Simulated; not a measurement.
## 3-layer 2H-MoSSe (2H stacking) in a perpendicular field

What dipole does a perpendicular field induce in the 3-layer 2H-MoSSe (2H stacking), and does the gap follow? A positive field points along +c.

Program: an electronic-structure code. Level of theory: plane-wave DFT, PBEsol-D3(BJ), built-in PAW, in the first sound run; inputs show where later runs differ. Results are calculated unless marked as measured.

### Step 1. The structure

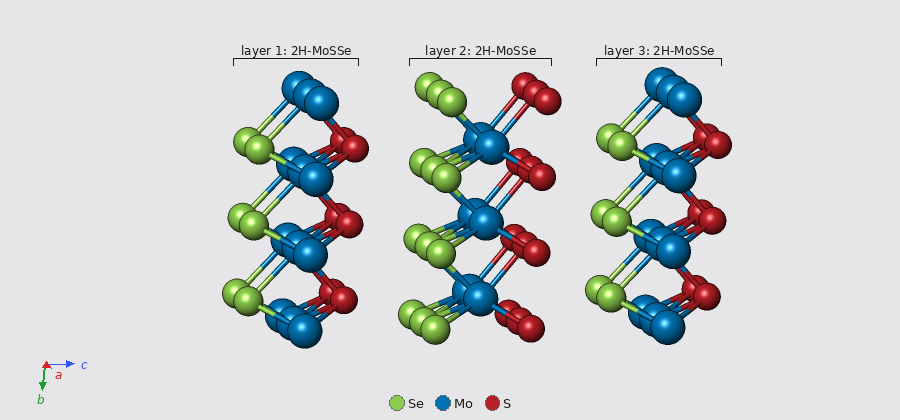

The cell as given, from the side, with the c axis across the page (selenium green, molybdenum blue, sulfur red). 2×3×1 cells are drawn. Bonds to atoms that aren't drawn are left out. Some periodic images of atoms are drawn too.

The cell holds 9 atoms: 3 Se, 3 Mo and 3 S. Its edges and angles: a = 3.250 Å, b = 3.250 Å, c = 34.279 Å, α = 90.0°, β = 90.0°, γ = 120.0°. Regions: layer 1: 2H-MoSSe, 3 atoms (1 Se, 1 Mo and 1 S); layer 2: 2H-MoSSe, 3 atoms (1 Se, 1 Mo and 1 S); layer 3: 2H-MoSSe, 3 atoms (1 Se, 1 Mo and 1 S). Vacuum lies along c.

### Step 2. Relaxation

The starting cell is a guess, so the in-plane lattice and the atoms are relaxed first, with the slab cut off from its images along the normal. The program lengthens the vector along the normal by itself, so c and the volume that it reports differ from the typed ones.

Contents of input.yaml:

```yaml
crystal:
  lattice:
    - [3.25, 0.0, 0.0]
    - [-1.625, 2.8145825623, 0.0]
    - [0.0, 0.0, 34.2792141347]
  atoms:
    - { symbol: Se, position: [0.3333333333, 0.6666666667, 0.2625497762] }
    - { symbol: Mo, position: [0.0, 0.0, 0.3153055208] }
    - { symbol: S, position: [0.3333333333, 0.6666666667, 0.3615331241] }
    - { symbol: Se, position: [0.0, 0.0, 0.4505083261] }
    - { symbol: Mo, position: [0.3333333333, 0.6666666667, 0.5032640707] }
    - { symbol: S, position: [0.0, 0.0, 0.5494916739] }
    - { symbol: Se, position: [0.3333333333, 0.6666666667, 0.6384668759] }
    - { symbol: Mo, position: [0.0, 0.0, 0.6912226205] }
    - { symbol: S, position: [0.3333333333, 0.6666666667, 0.7374502238] }
  periodic: [true, true, false]
kpoints:
  mp_grid: { grid: [12, 12, 1] }
hamiltonian:
  xc: pbesol
  dispersion: d3bj
scf:
  occupations: { method: fermi_dirac, width: 0.05 }
  convergence: { dr2_threshold: 1.0e-09 }
relax:
  f_tol: 0.004
  max_steps: 90
  cell: {}
output:
  write_potential: true
  write_density: true
  volumetric_format: npy
```

The run is started by

```sh
dft run input.yaml --threads 8 --pin off --max-ram 12288MiB --backend cpu --events-out ev --progress --plain --runs-dir out
```

Numbers of over 12 decimals in the logs are rounded to 6 here.

Output:

```text
Warning: crystal.periodic: the lattice vector that does not repeat stood 0.000° off the slab's normal, 34.279 Å along it as the deck builds it. The run solves the slab on a vector along the normal, 56.358 Å long, with every atom where it was (on the deck's vector they left 18.00 Å outside them, and the widest stretch free of ions among them is 3.05 Å). A fractional position that the run reports is one of the run's ce [...]
Warning: relax.cell: scf.convergence.dr2_threshold = 1e-9 eV is looser than the 1.30322007685e-10 eV advised for a relaxation that steers and ends on the stress (1e-10 eV for each atom of the cell: 9, times the square of relax.cell.stress_2d_tol = 0.05 N/m over 26.3 Å (the atoms' height at the walk's start and 5 Å past either face), 1.903e-2 GPa, over a crystal's default 0.05). What an SCF threshold leaves in a stress goes as its square root, and in the free energy as the threshold itself, and one threshold admits the most on a small cell: [figures from the program's tests cut] Set scf.convergence.dr2_threshold to 1.30322007685e-10 eV or tighter. [rest of the remark cut]
crystal.periodic: the lattice vector that does not repeat stood 0.000° off the slab's normal, 34.279 Å along it as the deck builds it. The run solves the slab on a vector along the normal, 56.358 Å long, with every atom where it was (on the deck's vector they left 18.00 Å outside them, and the widest stretch free of ions among them is 3.05 Å). A fractional position that the run reports is one of the run's cell, which [...]
Engine: dft, aarch64-unknown-linux-gnu
Pseudopotentials: kind: paw
Pseudopotential: Se, paw, valence charge 16, recommended cutoff 420 eV (normal), Se.paw
Pseudopotential: Mo, paw, valence charge 14, recommended cutoff 420 eV (normal), Mo.paw
Pseudopotential: S, paw, valence charge 6, recommended cutoff 420 eV (normal), S.paw
Functional definition: PBEsol
  exchange = pbesol_x
  correlation = pbesol_c
Crystal: 9 atoms, lattice volume = 515.533 Å³
Basis set: ecut = 420 eV, 10281 PW (Γ), exchange–correlation on 48×48×768 points (8 copies of the dense FFT grid, shifted against one another)
Bands: 65, of which v1, the nominal top of the filled ones, is band 54 counted from 1 (53 counted from 0)
Symmetry: 6 space group operations
Space group: P3m1 (ITA 156), of the structure as read, at distance tolerance 8.0e-5 Å
k-points: 19 of 144 (time reversal used)
Non-local potential: Se, projectors of the file, l = 0: 2, l = 1: 2, l = 2: 3, l = 3: 1
Non-local potential: Mo, projectors of the file, l = 0: 3, l = 1: 2, l = 2: 2, l = 3: 1
Non-local potential: S, projectors of the file, l = 0: 2, l = 1: 2, l = 2: 2
PAW form: soft (Blöchl's): semilocal exchange-correlation on the pseudo side does not see the compensation charge
PAW frozen core: Se, regenerated for the run's functional, and the local potential with it (the file was generated under x = pbe(κ = 0.804, μ = 0.219515), c = pbe(β = 0.066725))
PAW frozen core: Mo, regenerated for the run's functional, and the local potential with it (the file was generated under x = pbe(κ = 0.804, μ = 0.219515), c = pbe(β = 0.066725))
PAW frozen core: S, regenerated for the run's functional, and the local potential with it (the file was generated under x = pbe(κ = 0.804, μ = 0.219515), c = pbe(β = 0.066725))
PAW one-centre angular grid: Se, 590 points (default); XC on 64 Gauss nodes
PAW one-centre angular grid: Mo, 590 points (default); XC on 64 Gauss nodes
PAW one-centre angular grid: S, 110 points (default); XC on 64 Gauss nodes
Initial density: superposition of atomic densities (neutral atoms: chi_scale 0, normalization atom), corrected by the library's trained network
Initial wavefunctions: pseudopotential atomic-orbital guess
Functional: x = pbesol(κ = 0.804, μ = 0.123457), c = pbesol(β = 0.046)
SCF iter   1: F=—  HF=-33629.717631 eV  |F-HF|=—  |Δ(HF+E_count)|=         —  Δρ=4.53e-3  dr2=4.39e-1  ethr=1.77e-3  ⟨swp⟩=13.1  Hψ=6973  notcnv=0
preconditioner: auto → Resta (q_TF=auto, 2.103 Å⁻¹)  ε∞=3.6  [insulator: Δε(μ)=0.470 eV  Ē_g=7.437 eV  σ=0.050 eV  W_gap=0.98  n_scr=36 (ndim 8)  ℏωp=12.0 eV  f_vac=0.650  D(μ)=0.02/eV (n_scr^D=0)  ε∞_Penn≈3.6  vacuum switching on, ρ_ref=4.0e-3 e/Å³]
SCF iter   2: F=—  HF=-33629.722785 eV  |F-HF|=—  |Δ(HF+E_count)|=   5.15e-3  Δρ=3.38e-3  dr2=5.88e-1  ethr=4.07e-4  ⟨swp⟩=4.2  Hψ=2405  notcnv=0  defer=56
SCF iter   3: F=—  HF=-33629.683867 eV  |F-HF|=—  |Δ(HF+E_count)|=   3.89e-2  Δρ=1.70e-3  dr2=1.58e-2  ethr=4.07e-4  ⟨swp⟩=3.5  Hψ=2653  notcnv=0  defer=44
SCF iter   4: F=—  HF=-33629.685724 eV  |F-HF|=—  |Δ(HF+E_count)|=   1.86e-3  Δρ=7.79e-4  dr2=9.42e-3  ethr=1.46e-5  ⟨swp⟩=3.5  Hψ=2839  notcnv=0  defer=36
SCF iter   5: F=—  HF=-33629.684933 eV  |F-HF|=—  |Δ(HF+E_count)|=   7.91e-4  Δρ=3.51e-4  dr2=6.55e-4  ethr=8.72e-6  ⟨swp⟩=2.7  Hψ=1704  notcnv=0  defer=36
SCF iter   6: F=—  HF=-33629.685080 eV  |F-HF|=—  |Δ(HF+E_count)|=   1.47e-4  Δρ=1.29e-4  dr2=9.48e-4  ethr=6.07e-7  ⟨swp⟩=3.5  Hψ=2642  notcnv=0  defer=36
SCF iter   7: F=—  HF=-33629.685058 eV  |F-HF|=—  |Δ(HF+E_count)|=   2.16e-5  Δρ=8.84e-5  dr2=6.96e-4  ethr=6.07e-7  ⟨swp⟩=2.7  Hψ=1836  notcnv=0  defer=31
SCF iter   8: F=—  HF=-33629.685031 eV  |F-HF|=—  |Δ(HF+E_count)|=   2.73e-5  Δρ=3.38e-5  dr2=2.41e-5  ethr=6.07e-7  ⟨swp⟩=1.9  Hψ=1489  notcnv=0  defer=31
SCF iter   9: F=—  HF=-33629.684942 eV  |F-HF|=—  |Δ(HF+E_count)|=   8.88e-5  Δρ=2.61e-5  dr2=2.53e-5  ethr=2.23e-8  ⟨swp⟩=3.2  Hψ=2372  notcnv=0  defer=31
SCF iter  10: F=—  HF=-33629.684938 eV  |F-HF|=—  |Δ(HF+E_count)|=   4.72e-6  Δρ=7.09e-6  dr2=1.77e-6  ethr=2.23e-8  ⟨swp⟩=2.8  Hψ=1725  notcnv=0  defer=31
SCF iter  11: F=—  HF=-33629.684980 eV  |F-HF|=—  |Δ(HF+E_count)|=   4.20e-5  Δρ=3.99e-6  dr2=4.42e-7  ethr=1.64e-9  ⟨swp⟩=3.5  Hψ=1955  notcnv=0  defer=31
SCF iter  12: F=—  HF=-33629.684980 eV  |F-HF|=—  |Δ(HF+E_count)|=   7.78e-8  Δρ=2.25e-6  dr2=8.92e-8  ethr=4.09e-10  ⟨swp⟩=2.9  Hψ=1978  notcnv=0  defer=31
SCF iter  13: F=—  HF=-33629.684980 eV  |F-HF|=—  |Δ(HF+E_count)|=   1.65e-8  Δρ=9.21e-7  dr2=8.00e-9  ethr=8.26e-11  ⟨swp⟩=2.5  Hψ=1729  notcnv=0  defer=31
SCF iter  14: F=—  HF=-33629.684980 eV  |F-HF|=—  |Δ(HF+E_count)|=   1.22e-8  Δρ=6.15e-7  dr2=1.21e-8  ethr=7.40e-12  ⟨swp⟩=3.1  Hψ=2608  notcnv=0  defer=31
SCF iter  15: F=—  HF=-33629.684980 eV  |F-HF|=—  |Δ(HF+E_count)|=   2.37e-9  Δρ=2.34e-7  dr2=1.52e-9  ethr=7.40e-12  ⟨swp⟩=2.8  Hψ=1699  notcnv=0  defer=31
SCF iter  16: F=—  HF=-33629.684980 eV  |F-HF|=—  |Δ(HF+E_count)|=  8.51e-10  Δρ=2.40e-7  dr2=1.67e-9  ethr=1.00e-12  ⟨swp⟩=11.8  Hψ=8732  notcnv=0
[...]
relax step   4: F+E_penalty+E_count = -33630.47486111 eV  Δ(F+E_penalty+E_count) = -6.370e-2 eV  max|allowed force component| = 1.126e-1 eV/Å  Δτ_max = 0.1943 Å  P = -1.019 N/m  Ω = 490.889 Å³  energy of the carried Pulay correction = +8.254e-4 eV  fix = [c, alpha, beta]  reactions: c -0.000 N/m  (17 SCF iters, accepted)
[...]
relax step   5: F+E_penalty+E_count = -33630.48642847 eV  Δ(F+E_penalty+E_count) = -1.157e-2 eV  max|allowed force component| = 8.901e-2 eV/Å  Δτ_max = 0.1923 Å  P = +0.876 N/m  Ω = 488.580 Å³  energy of the carried Pulay correction = +9.048e-4 eV  fix = [c, alpha, beta]  reactions: c +0.000 N/m  (17 SCF iters, accepted)
[...]
relax step   6: F+E_penalty+E_count = -33630.49063655 eV  Δ(F+E_penalty+E_count) = -4.208e-3 eV  max|allowed force component| = 5.083e-3 eV/Å  Δτ_max = 0.0457 Å  P = -0.011 N/m  Ω = 490.496 Å³  energy of the carried Pulay correction = +8.389e-4 eV  fix = [c, alpha, beta]  reactions: c -0.000 N/m  (12 SCF iters, accepted)
[...]
relax step   7: F+E_penalty+E_count = -33630.49060976 eV  Δ(F+E_penalty+E_count) = +2.679e-5 eV  max|allowed force component| = 3.174e-2 eV/Å  Δτ_max = 0.0193 Å  P = -0.152 N/m  Ω = 490.439 Å³  energy of the carried Pulay correction = +8.408e-4 eV  fix = [c, alpha, beta]  (12 SCF iters, rejected (line search))
[...]
relax step   8: F+E_penalty+E_count = -33630.49072967 eV  Δ(F+E_penalty+E_count) = -9.312e-5 eV  max|allowed force component| = 2.316e-3 eV/Å  Δτ_max = 0.0094 Å  P = +0.007 N/m  Ω = 490.394 Å³  energy of the carried Pulay correction = +8.424e-4 eV  fix = [c, alpha, beta]  reactions: c +0.000 N/m  (10 SCF iters, accepted)
Initial wavefunctions: pseudopotential atomic-orbital guess (no wavefunctions were taken with the density)
iter 1 solved again at ethr=4.81e-7 eV; its pass at ethr=3.10e-3 eV (dr2=5.19e-4 eV) is discarded
SCF iter   1: F=—  HF=-33630.489734 eV  |F-HF|=—  |Δ(HF+E_count)|=         —  Δρ=3.10e-5  dr2=6.60e-7  ethr=4.81e-7  ⟨swp⟩=5.9  Hψ=12759  notcnv=0
eigensolver tolerance schedule: the retry pair's looser diagonalisation over-reported the residual by 785.57 of it (diagonalisation noise at 0.14 of the residual, at the tolerance the schedule requests for it); recorded, not acted on — ethr = c·dr2/N_el stays at c = 1.0e-1
preconditioner: auto → LDOS  [insulator: Δε(μ)=0.233 eV  Ē_g=8.020 eV  σ=0.050 eV  W_gap=0.75  n_scr=38 (ndim 8)  ℏωp=12.3 eV  f_vac=0.668  D(μ)=0.13/eV (n_scr^D=2)  ε∞_Penn≈3.4  β→1.0]
SCF iter   2: F=—  HF=-33630.489792 eV  |F-HF|=—  |Δ(HF+E_count)|=   5.79e-5  Δρ=5.32e-6  dr2=2.47e-7  ethr=6.11e-10  ⟨swp⟩=4.8  Hψ=4027  notcnv=0
SCF iter   3: F=—  HF=-33630.489792 eV  |F-HF|=—  |Δ(HF+E_count)|=   1.39e-7  Δρ=4.51e-6  dr2=4.51e-7  ethr=2.28e-10  ⟨swp⟩=3.0  Hψ=2676  notcnv=0
SCF iter   4: F=—  HF=-33630.489792 eV  |F-HF|=—  |Δ(HF+E_count)|=   5.01e-8  Δρ=2.24e-6  dr2=7.65e-8  ethr=2.28e-10  ⟨swp⟩=2.6  Hψ=1974  notcnv=0
SCF iter   5: F=—  HF=-33630.489792 eV  |F-HF|=—  |Δ(HF+E_count)|=   8.62e-9  Δρ=8.11e-7  dr2=8.20e-9  ethr=7.09e-11  ⟨swp⟩=3.2  Hψ=2338  notcnv=0
SCF iter   6: F=—  HF=-33630.489792 eV  |F-HF|=—  |Δ(HF+E_count)|=  5.02e-10  Δρ=3.03e-7  dr2=1.41e-9  ethr=7.59e-12  ⟨swp⟩=3.6  Hψ=2480  notcnv=0
SCF iter   7: F=-33630.489792 eV  HF=-33630.489792 eV  |F-HF|=7.28e-11  |Δ(HF+E_count)|=  5.53e-10  Δρ=1.66e-7  dr2=1.77e-10  ethr=1.00e-12  ⟨swp⟩=15.7  Hψ=9900  notcnv=0
SCF 9 converged in 7 iterations: F = -33630.489792 eV  dr2 = 1.77e-10
relax step   9: F+E_penalty+E_count = -33630.48979165 eV  Δ(F+E_penalty+E_count) = +9.380e-4 eV  max|allowed force component| = 2.320e-3 eV/Å  Δτ_max = 0.0000 Å  P = +0.012 N/m  Ω = 490.394 Å³  fix = [c, alpha, beta]  reactions: c +0.000 N/m  stress off target by 1.19e-2 N/m on what of the cell is left free  SCF on the basis re-selected at this cell (its energy is not comparable with the rows above)  (7 SCF iters)
basis re-selected at this cell: Δ(F+E_penalty+E_count) = +9.380e-4 eV, ΔP = +0.005 N/m vs the last step (what re-selecting the basis moved, of the pressure what is left beyond the Pulay correction that the steps carried, after the strain that the cell walked since its last selection, with what the two solves' SCF thresholds leave and, on support functions, any second-order correction that the steps lacked; it is no m [...]
SCF converged after 7 iterations
Free energy (F): -33630.489792 eV
Harris-Foulkes:  -33630.489792 eV  (|F-HF|=7.28e-11)
Internal energy: -33630.488308 eV  (E = F + TS)
E sigma→0 (E₀):  -33630.489050 eV
Entropy (-TS):   -0.001484 eV (-0.165 meV/atom)
Fermi energy:    -4.738477 eV
--- Per-component energies (eV) ---
  E_band       = -3297.872849
  E_kinetic    = 2011.207846
  E_local      = -1010416.265545  (includes V_loc(G=0)·N_el)
  E_nonlocal   = -1257.497520
  E_hartree    = 503705.902771
  E_xc         = -1151.803056
  E_vxc        = -1250.024260  (∫ρ·V_xc dr)
  E_paw        = -16787.633863  (= ΣΔE_a)
  E_vpaw       = 202.902617  (= ΣTr[D̂ρ^β])
  E_aug_tail   = -0.001671  (compensation charges beyond the density's cutoff)
  E_ewald      = 490265.153026
  E_disp       = -3.389392  (pairwise vdW)
  E_core_change = 3.839097  (= ΣΔE_core)
  E_smearing   = -0.001484  (= −TS)
  E_closure    = 0.000000  (closes the sum)
  Σ components = -33630.489792   (vs F -33630.489792, Δ=0.00e0)
--- Forces (eV/Å), atoms counted from 1 ---
  atom   1  Se     0.00000000    -0.00000000    -0.00109387
  atom   2  Mo     0.00000000     0.00000000     0.00088877
  atom   3  S      0.00000000    -0.00000000    -0.00075904
  atom   4  Se    -0.00000000     0.00000000    -0.00170537
  atom   5  Mo     0.00000000     0.00000000     0.00231973
  atom   6  S      0.00000000     0.00000000    -0.00065768
  atom   7  Se     0.00000000    -0.00000000     0.00042617
  atom   8  Mo    -0.00000000     0.00000000     0.00053915
  atom   9  S      0.00000000    -0.00000000     0.00004160
  max |Σ_I F_I| component: 5.44e-7 eV/Å
--- 2D stress c σ (N/m, compression-positive) ---
        0.011940      -0.000000       0.000000
       -0.000000       0.011940       0.000000
        0.000000       0.000000       0.000000
  P = ½ c Tr σ = 0.0119 N/m
--- Band table (eV; the first three rows and the last of 19) ---
  k-point 0: bands = [... 50 lower, -6.1982, -5.7136, -5.3868, -4.8035, -3.2330, -3.2330, -2.8175, -2.8175, ... 7 higher]
  k-point 1: bands = [... 50 lower, -6.3079, -5.6733, -5.4584, -4.9796, -3.3754, -3.2159, -3.1718, -2.8658, ... 7 higher]
  k-point 2: bands = [... 50 lower, -6.4677, -6.1326, -5.7044, -5.4238, -3.9597, -3.5009, -3.4176, -3.0812, ... 7 higher]
  k-point 18: bands = [... 50 lower, -7.2457, -6.2307, -5.7111, -5.1208, -4.3896, -3.8546, -3.6848, -3.2797, ... 7 higher]
  the weakly bound empty levels are not read free of the cell's end (no_gap_told)
--- Relaxed structure (8 steps of the walk, 7 accepted, 1 SCFs on fresh bases) ---
  F+E_penalty+E_count = -33630.48979165 eV   max|allowed force component| = 2.320e-3 eV/Å   (the final SCF, on the basis selected at the relaxed cell)
  cell:  # Å, volume = 490.3941 Å³
    - [3.169771, -5.9381499658794296e-18, 0]
    - [-1.584885, 2.745102, 0]
    - [0, 0, 56.358428]
  atoms:
    - { symbol: Se, position: [0.333333, 0.666667, 0.168810] }
    - { symbol: Mo, position: [0, -2.1701890401338497e-17, 0.199059] }
    - { symbol: S, position: [0.333333, 0.666667, 0.226240] }
    - { symbol: Se, position: [0, -2.17018904013385e-17, 0.275601] }
    - { symbol: Mo, position: [0.333333, 0.666667, 0.305824] }
    - { symbol: S, position: [0, -2.17018904013385e-17, 0.332971] }
    - { symbol: Se, position: [0.333333, 0.666667, 0.382272] }
    - { symbol: Mo, position: [0, -2.1701890401338506e-17, 0.412531] }
    - { symbol: S, position: [0.333333, 0.666667, 0.439710] }
```

Elapsed: 1.7 min, on 8 threads of Arm Neoverse V2, shared host; peak memory 1.8 GiB.

Step by step:

```csv
step,energy less that of the first step (eV),largest force component (eV/Å),volume (Å³)
1,0.0000,1.8622,515.53
2,-0.3495,2.1872,491.40
3,-0.7262,0.3615,484.88
4,-0.7899,0.1126,490.89
5,-0.8014,0.0890,488.58
6,-0.8057,0.0051,490.50
7,-0.8056,0.0317,490.44
8,-0.8057,0.0023,490.39
9*,-0.8048,0.0023,490.39
```

Relaxation steps marked * repeat the geometry before them on a plane-wave basis chosen anew for their cell, so energy and pressure can jump there. Relaxation step 7 was tried and not accepted.

The run keeps the 6 symmetry operations that it works with, so distortions that break them were not tested.

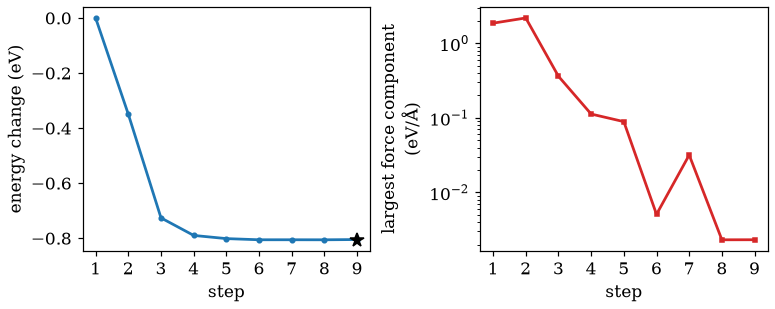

Energy and largest force along the relaxation. Stars mark steps on a basis chosen anew.

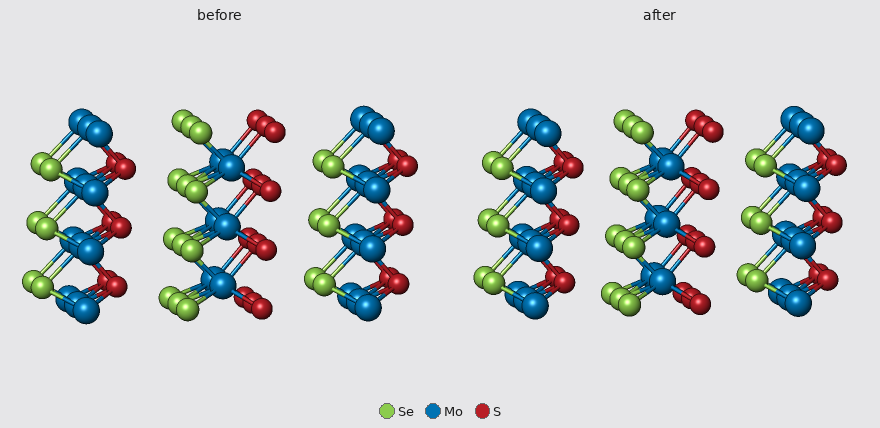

Before and after, at one scale. Bonds to atoms that aren't drawn are left out.

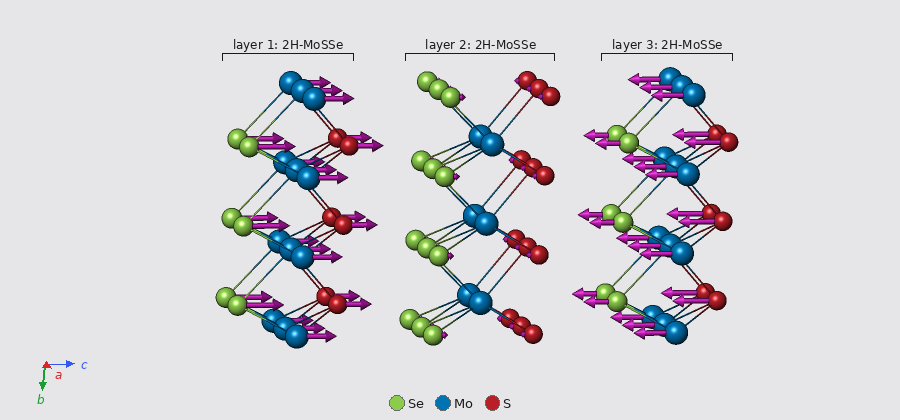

Displacements in the relaxation, exaggerated, measured against the changing cell; the longest in the cell stands for 0.51 Å. Bonds to atoms that aren't drawn are left out. 2×3×1 cells are drawn. Some periodic images of atoms are drawn too.

```csv
cell as run,before,after,change
a (Å),3.250,3.170,-2.5 %
b (Å),3.250,3.170,-2.5 %
```

The atoms that moved most (Å, along periodic axes as changes of fractional coordinates times the final cell, across vacuum about the mean position):

```csv
atom,dx,dy,dz,length
Se1,0.000,0.000,0.514,0.514
S9,0.000,0.000,-0.498,0.498
Mo8,0.000,0.000,-0.445,0.445
Mo2,0.000,0.000,0.410,0.410
S3,0.000,0.000,0.357,0.357
Se7,0.000,0.000,-0.342,0.342
Se4,0.000,0.000,0.089,0.089
S6,0.000,0.000,-0.070,0.070
```

Numbers from this step:

| Item | Value |
| --- | --- |
| energy at zero smearing | -33630.4890 eV |

The lattice constant a goes from 3.250 to 3.170 Å.

[end of part 1 of 4]

[Logs are printed without paths, hosts, clocks, repeated set-up lines and the standing remarks that a program may print on its own settings, such as how far it seeks lower states.]

[Hosts, paths, dates, database ids (printed as entryN), source tags and the programs' standing remarks are cut or masked in the printed files.]

[Maps of the electrostatic potential energy from the program leave out the sawtooth potential of an applied field or a dipole correction, so their vacuum need not be flat; planar profiles and work functions include it.]
